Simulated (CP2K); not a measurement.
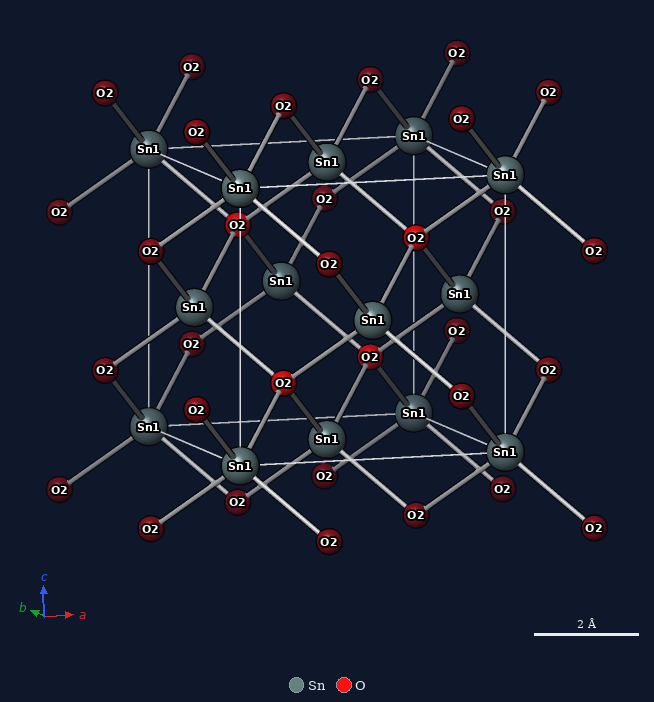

**Figure 1.** The input geometry (ball-and-stick view of the cell 4 times as large as that of the calculation, set on its symmetry axes, seen slightly off an axis; neighbours outside the cell are drawn fainter; atoms are numbered from 1 in the order of the input).

Single-point calculation, with input and output: SnO

System: SnO (F-43m, 2 atoms in the cell).
Method: DFT, PBE, Gaussian and plane waves, basis DZVP-MOLOPT-SR-GTH, GTH potentials (CP2K 2026.2).

The structure was built on a prototype by a generator. The geometry comes from this level: r2SCAN.

## Log
```
wb6nt6

 CP2K| version string:                                       CP2K version 2026.2
 CP2K|            -lib tblite libvori libbqb
 CP2K| Input file name                                                   run.inp

 GLOBAL| Force Environment number                                              1
 GLOBAL| Cholesky decomposition library                                ScaLAPACK
 GLOBAL| Direct generalized diagonalization requested                          F
 GLOBAL| Matrix multiplication library                                 ScaLAPACK

 GENERATE|  Preliminary Number of Bonds generated:                             0
 GENERATE|  Achieved consistency in connectivity generation.

 *******************************************************************************
 *******************************************************************************
 **                                                                           **
 **     #####                         ##              ##                      **
 **    ##   ##            ##          ##              ##                      **
 **   ##     ##                       ##            ######                    **
 **   ##     ##  ##   ##  ##   #####  ##  ##   ####   ##    #####    #####    **
 **   ##     ##  ##   ##  ##  ##      ## ##   ##      ##   ##   ##  ##   ##   **
 **   ##  ## ##  ##   ##  ##  ##      ####     ###    ##   ######   ######    **
 **    ##  ###   ##   ##  ##  ##      ## ##      ##   ##   ##       ##        **
 **     #######   #####   ##   #####  ##  ##  ####    ##    #####   ##        **
 **           ##                                                    ##        **
 **                                                                           **
 **                                                ... make the atoms dance   **
 **                                                                           **
 **                      J. Chem. Phys. 152, 194103 (2020)                    **
 **                                                                           **
 *******************************************************************************

 TOTAL NUMBERS AND MAXIMUM NUMBERS

  Total number of            - Atomic kinds:                                   2
                             - Atoms:                                          2
                             - Shell sets:                                     2
                             - Shells:                                        10
                             - Primitive Cartesian functions:                 10
                             - Cartesian basis functions:                     28
                             - Spherical basis functions:                     26

  Maximum angular momentum of- Orbital basis functions:                        2
                             - Local part of the GTH pseudopotential:          2
                             - Non-local part of the GTH pseudopotential:      4

 SCF PARAMETERS         Density guess:                                    ATOMIC
                        --------------------------------------------------------
                        max_scf:                                              80
                        max_scf_history:                                       0
                        max_diis:                                              4
                        --------------------------------------------------------
                        eps_scf:                                        1.00E-06
                        eps_scf_history:                                0.00E+00
                        eps_diis:                                       1.00E-01
                        eps_eigval:                                     1.00E-05
                        --------------------------------------------------------
                        level_shift [a.u.]:                             0.000000
                        added MOs                                         8    0
                        --------------------------------------------------------
                        Mixing method:                            BROYDEN_MIXING
                                                charge density mixing in g-space
                        --------------------------------------------------------
                        Smear method:                                FERMI_DIRAC
                        Electronic temperature [K]:                        232.0
                        Electronic temperature [a.u.]:                  7.35E-04
                        Accuracy threshold:                             1.00E-10
                        --------------------------------------------------------
                        No outer SCF

 Extrapolation method: initial_guess

 Number of electrons:                                                         10
 Number of occupied orbitals:                                                  5
 Number of molecular orbitals:                                                13

 Number of orbital functions:                                                 26
 Number of independent orbital functions:                                     26

 SCF WAVEFUNCTION OPTIMIZATION

  ------------------------------------------------------------------------------
     1 NoMix/Diag. 0.30E+00    0.4     0.46620317       -19.4783405537 -1.95E+01
     2 Broy./Diag. 0.30E+00    0.5     0.43670146       -17.5325131905  1.95E+00
     3 Broy./Diag. 0.30E+00    0.6     0.01641174       -19.8417705611 -2.31E+00
     4 Broy./Diag. 0.30E+00    0.6     0.01455074       -19.4981357939  3.44E-01
     5 Broy./Diag. 0.30E+00    0.6     0.01188118       -19.5479008418 -4.98E-02
     6 Broy./Diag. 0.30E+00    0.6     0.00562956       -19.4863237307  6.16E-02
     7 Broy./Diag. 0.30E+00    0.6     0.00221560       -19.5179138391 -3.16E-02
     8 Broy./Diag. 0.30E+00    0.6     0.00001283       -19.5059888694  1.19E-02
     9 Broy./Diag. 0.30E+00    0.6     0.00002655       -19.5062097964 -2.21E-04
    10 Broy./Diag. 0.30E+00    0.6     0.00000057       -19.5062228376 -1.30E-05

  *** SCF run converged in    10 steps ***

  Electronic density on regular grids:         -9.9999999991        0.0000000009
  Core density on regular grids:                9.9999999981       -0.0000000019
  Total charge density on r-space grids:       -0.0000000010
  Total charge density g-space grids:          -0.0000000010

  Overlap energy of the core charge distribution:               0.00000000023964
  Self energy of the core charge distribution:                -48.98656520855599
  Core Hamiltonian energy:                                     13.30932660708067
  Hartree energy:                                              20.67785332437221
  Exchange-correlation energy:                                 -4.50683755729955
  Electronic entropic energy:                                  -0.00000000347960
  Fermi energy:                                                 0.16799152128243

  Total energy:                                               -19.50622283764251
  Total energy (extrapolated to T->0):                        -19.50622283590271

 KPOINTS| Band Structure Calculation
 KPOINTS| Number of k-point sets                                               7
 KPOINTS| Number of added MOs/bands                                            6
 KPOINTS| Number of k-points in set    1                                       1
 KPOINTS| In units of b-vector [2pi/Bohr]
 KPOINTS| Special point     1 not specifi     0.000000     0.000000     0.000000
 KPOINTS| Time for k-point line                                            0.002
 KPOINTS| Number of k-points in set    2                                       1
 KPOINTS| In units of b-vector [2pi/Bohr]
 KPOINTS| Special point     1 not specifi    -0.500000    -0.500000     0.000000
 KPOINTS| Time for k-point line                                            0.002
 KPOINTS| Number of k-points in set    3                                       1
 KPOINTS| In units of b-vector [2pi/Bohr]
 KPOINTS| Special point     1 not specifi    -0.375000    -0.375000     0.250000
 KPOINTS| Time for k-point line                                            0.002
 KPOINTS| Number of k-points in set    4                                       1
 KPOINTS| In units of b-vector [2pi/Bohr]
 KPOINTS| Special point     1 not specifi    -0.375000     0.000000     0.375000
 KPOINTS| Time for k-point line                                            0.002
 KPOINTS| Number of k-points in set    5                                       1
 KPOINTS| In units of b-vector [2pi/Bohr]
 KPOINTS| Special point     1 not specifi     0.000000     0.000000     0.500000
 KPOINTS| Time for k-point line                                            0.002
 KPOINTS| Number of k-points in set    6                                       1
 KPOINTS| In units of b-vector [2pi/Bohr]
 KPOINTS| Special point     1 not specifi    -0.500000    -0.250000     0.250000
 KPOINTS| Time for k-point line                                            0.002
 KPOINTS| Number of k-points in set    7                                       1
 KPOINTS| In units of b-vector [2pi/Bohr]
 KPOINTS| Special point     1 not specifi    -0.500000    -0.400000     0.100000
 KPOINTS| Time for k-point line                                            0.002

 ENERGY| Total FORCE_EVAL ( QS ) energy [hartree]            -19.506219271338562

 FORCES| Atomic forces [hartree/bohr]
 FORCES|   Atom     x               y               z               |f|
 FORCES|      1 -1.45373117E-07 -1.58379911E-07 -1.50130608E-07   2.62215062E-07
 FORCES|      2  3.84868899E-07  2.96661247E-07  2.47930018E-07   5.45528422E-07
 FORCES| Sum     2.39495782E-07  1.38281336E-07  9.77994104E-08
 FORCES| Total atomic force                                       2.93333739E-07

 STRESS| Analytical stress tensor [bar]
 STRESS|                        x                   y                   z
 STRESS|      x        4.40358007695E+04   1.44629766003E+01   1.02268679922E+01
 STRESS|      y        1.44629766003E+01   4.40190913107E+04   5.67282697731E+00
 STRESS|      z        1.02268679922E+01   5.67282697731E+00   4.40148038765E+04
 STRESS| 1/3 Trace                                             4.40232319856E+04
 STRESS| Determinant                                           8.53189819843E+13

 STRESS| Eigenvectors and eigenvalues of the analytical stress tensor [bar]
 STRESS|                        1                   2                   3
 STRESS| Eigenvalues   4.40105401777E+04   4.40109174428E+04   4.40482383361E+04
 STRESS|      x          -0.548481277262     -0.171427616868      0.818401405588
 STRESS|      y           0.467979057703      0.748175038481      0.470350628090
 STRESS|      z           0.692938590385     -0.640973231866      0.330135466115
```

The run was set up as follows.

## The input
```
&GLOBAL
 PROJECT run
 RUN_TYPE ENERGY_FORCE
 PRINT_LEVEL LOW
&END GLOBAL
&FORCE_EVAL
 METHOD QS
 STRESS_TENSOR ANALYTICAL
 &DFT
  BASIS_SET_FILE_NAME BASIS_MOLOPT
  POTENTIAL_FILE_NAME GTH_POTENTIALS
  &QS
   EXTRAPOLATION USE_GUESS
  &END QS
  &MGRID
   CUTOFF 500
   REL_CUTOFF 50
  &END MGRID
  &XC
   &XC_FUNCTIONAL PBE
   &END XC_FUNCTIONAL
  &END XC
  &KPOINTS
   SCHEME MONKHORST-PACK 5 5 5
   SYMMETRY F
   FULL_GRID F
  &END KPOINTS
  &SCF
   ADDED_MOS 8
   EPS_SCF 1e-6
   MAX_SCF 80
   &DIAGONALIZATION
   &END DIAGONALIZATION
   &MIXING
    METHOD BROYDEN_MIXING
    ALPHA 0.3
   &END MIXING
   &SMEAR
    METHOD FERMI_DIRAC
    ELECTRONIC_TEMPERATURE [K] 232
   &END SMEAR
   &PRINT
    &ITERATION_INFO
    &END ITERATION_INFO
   &END PRINT
  &END SCF
  &PRINT
   &BAND_STRUCTURE
    FILE_NAME bands.bs
    ADDED_MOS 6
    &KPOINT_SET
     UNITS B_VECTOR
     SPECIAL_POINT 0.00000000 0.00000000 0.00000000
     NPOINTS 0
    &END KPOINT_SET
    &KPOINT_SET
     UNITS B_VECTOR
     SPECIAL_POINT -0.50000000 -0.50000000 0.00000000
     NPOINTS 0
    &END KPOINT_SET
    &KPOINT_SET
     UNITS B_VECTOR
     SPECIAL_POINT -0.37500000 -0.37500000 0.25000000
     NPOINTS 0
    &END KPOINT_SET
    &KPOINT_SET
     UNITS B_VECTOR
     SPECIAL_POINT -0.37500000 0.00000000 0.37500000
     NPOINTS 0
    &END KPOINT_SET
    &KPOINT_SET
     UNITS B_VECTOR
     SPECIAL_POINT 0.00000000 0.00000000 0.50000000
     NPOINTS 0
    &END KPOINT_SET
    &KPOINT_SET
     UNITS B_VECTOR
     SPECIAL_POINT -0.50000000 -0.25000000 0.25000000
     NPOINTS 0
    &END KPOINT_SET
    &KPOINT_SET
     UNITS B_VECTOR
     SPECIAL_POINT -0.50000000 -0.40000000 0.10000000
     NPOINTS 0
    &END KPOINT_SET
   &END BAND_STRUCTURE
  &END PRINT
 &END DFT
 &SUBSYS
  &CELL
   A 3.82999398 0.00000000 0.00000000
   B 1.91499699 3.31687208 0.00000000
   C 1.91499699 1.10562403 3.12717699
  &END CELL
  &COORD
   SCALED
   Sn 0.00000000 -0.00000000 -0.00000000
   O 0.25000000 0.25000000 0.25000000
  &END COORD
  &KIND Sn
   BASIS_SET DZVP-MOLOPT-SR-GTH
   POTENTIAL GTH-PBE
  &END KIND
  &KIND O
   BASIS_SET DZVP-MOLOPT-SR-GTH
   POTENTIAL GTH-PBE
  &END KIND
 &END SUBSYS
 &PRINT
  &STRESS_TENSOR
  &END STRESS_TENSOR
  &FORCES
  &END FORCES
 &END PRINT
&END FORCE_EVAL
```

Launched with:
```bash
cp2k.psmp -i run.inp
```

## Key numbers

```tsv
quantity	value
outcome	converged
space group (tolerance 0.01 Å)	F-43m (216)
electrons treated	10
free energy	−530.7913 eV
band gap	none (metallic)
pressure	4.40 GPa
largest force (length of the vector)	under 0.001 eV/Å
hardware	2 threads of Arm Neoverse V2, 24 GiB of memory available, shared host
wall time	7.1 s (CPU time 13 s)
peak memory	0.25 GiB
```
